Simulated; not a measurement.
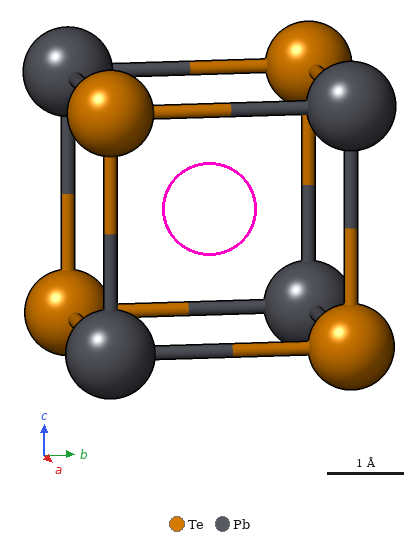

Perfect TePb. Style: ball-and-stick. Shown: the atoms within 3.8 Å of one point, slightly off an axis.

These are results of DFT, PBEsol, PAW, plane waves, not measurements. Set-up: plane-wave cutoff 420 eV; k-point mesh 1 × 1 × 1; mesh shifted by (0.25, 0.25, 0.25); collinear spin. Fermi-Dirac smearing of 0.01 eV. A uniform background neutralises the charged cell. The axes drawn are those of the host's conventional cell.

An extra lead atom is put between the host's atoms (an interstitial) at the ringed place, in charge state +1. The supercell has 64 sites, and the atoms are relaxed at the host's cell.

> Predict the relaxed surroundings of the defect.

The Pb atom starts at a place that has, in the undisturbed host, about 4 Te at 2.79 Å, 4 Pb at 2.79 Å around it and ends with 4 Te at 3.00 to 3.24 Å, 4 Pb at 3.06 to 3.25 Å. Of the host's atoms, a lead atom moves furthest from its site, by 0.58 Å. The Pb atom itself moves about 0.29 Å from where it was put, the exact value depending on how a shift of the host is counted. The cell's net moment is 0.97 μB.

The relaxed defect, seen from the same direction:

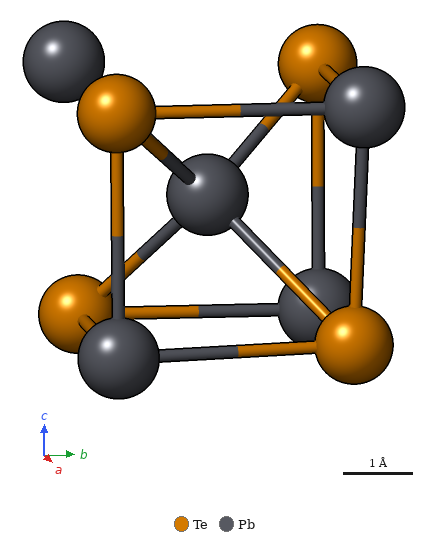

Limits of the set-up: the cell is charged, on a uniform background, and energies carry no finite-size correction.

Time and hardware: the PBEsol relaxation behind this (65 atoms in its input) took 27 s (wall time) on one NVIDIA GB300 GPU, with 8 threads of Arm Neoverse V2. The command was `dft run in.yaml --threads 8 --pin off --max-ram 118750MiB --runs-dir r --events-out ev --progress --plain --backend cuda --devices 0,`. The machine was shared, and the program was a development build.
